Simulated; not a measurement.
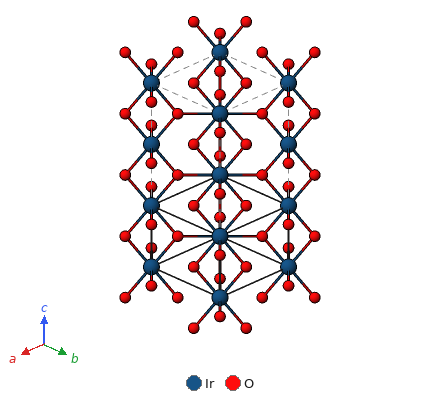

IrO2 (P4_2/mnm, No. 136): the end point of a relaxation (final pressure about 5 GPa) with DFT, PAW plane waves, lda+U, spin-orbit; the starting structure was generated, so it need not be a known form of this composition.

```
Ir O
1.0
     4.42612    0.00000    0.00000
     0.00000    4.42612    0.00000
     0.00000    0.00000    3.12813
Ir O
2 4
Cartesian
  0.0000 0.0000 0.0000
  2.2131 2.2131 1.5641
  1.3657 1.3657 0.0000
  3.0604 3.0604 0.0000
  3.5787 0.8474 1.5641
  0.8474 3.5787 1.5641
```

What will a dark-field STEM-like image along [111] show? The image is simulated as a sum over atoms of Z^1.7, blurred by a 0.61 Å probe (no channelling). The probe carries 15 % of its weight in a tail 2.5 times as wide. The display is stretched by a gamma of 0.8; percentages refer to the linear signal.

The columns repeat on a centred rectangular net of 2.80 × 6.26 Å (plane group c2mm). The brightest columns hold 2 Ir per repeat. The O columns make no clear peak of their own: they are too faint or too near a brighter column. The shortest distance between visible columns is 2.80 Å in projection (between Ir columns). Along the beam the structure repeats every 7.00 Å.

| column | atoms along the beam per repeat | peak brightness |
| --- | --- | --- |
| Ir | 2 Ir | 100 % |
| O | 1 O | <5 % |

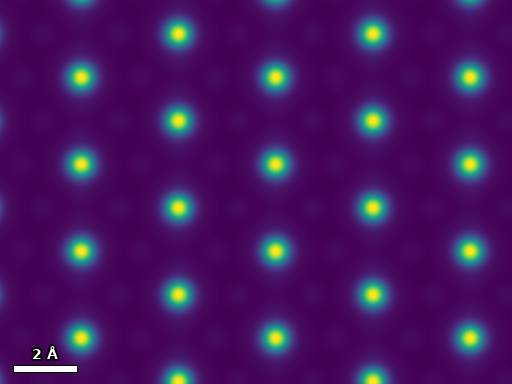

The simulated image.

The run behind this (6 atoms in its input) took 2.6 min on 2 threads (processor not recorded). Command: `dft run input.yaml --threads 2 --pin off --max-ram 2560MiB --backend cpu --events-out ev --progress --plain --runs-dir out`. The program was a development build.
